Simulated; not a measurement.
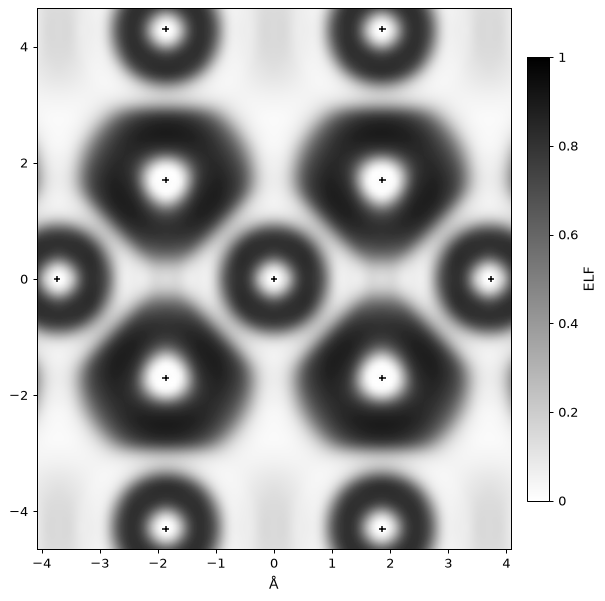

The electron localisation function on a plane through atoms (crosses mark nuclei in the plane).

All numbers below come from DFT, r2SCAN+rVV10, plane waves, PAW.

Candidates:
A. ZrS2, a = 6.09 Å, b = 6.09 Å, c = 3.73 Å, α = 90.00°, β = 90.00°, γ = 90.00°. Space group P4₂/mnm; started from the rutile prototype, which need not be the ambient phase.
B. Ga2AsP, a = 3.65 Å, b = 3.65 Å, c = 18.31 Å, α = 90.00°, β = 90.00°, γ = 120.00°. Space group R-3m; a cell that goes back to a database of computed crystals (as listed there, or changed since), not necessarily the ambient phase; started from the Ca2NCl-166 prototype, which need not be the ambient phase.
C. PtSe2, a = 5.46 Å, b = 5.91 Å, c = 3.86 Å, α = 90.00°, β = 90.00°, γ = 90.00°. Space group Pnnm; a cell that goes back to a database of computed crystals (as listed there, or changed since), not necessarily the ambient phase; started from the MgF2-58 prototype, which need not be the ambient phase.

Question: Which candidate gave the map?

Answer: Candidate A: ZrS2 on the (110) plane of the conventional cell, which holds Zr and S. Zr–S (2.53 Å): the ELF peaks at about 0.85 in the valence shell of S, 0.8 Å from its nucleus, and is about 0.40 at the midpoint. Zr–S (2.60 Å): the ELF peaks at about 0.90 in the valence shell of S, 0.8 Å from its nucleus, and is about 0.40 at the midpoint.

Wall times: r2SCAN+rVV10 single point (6 atoms), 17 s; r2SCAN+rVV10 relaxation (2 runs, 4 to 6 atoms), 49 to 82 s each. They ran on 2 threads of AMD EPYC 7R13 (Zen 3). Launch command of the longest: `dft run input.yaml --threads 2 --pin off --max-ram 29491MiB --backend cpu --events-out ev --progress --plain --runs-dir out`. This isn't a like-for-like benchmark. The hosts were shared, so the times are rough. The program was a development build.
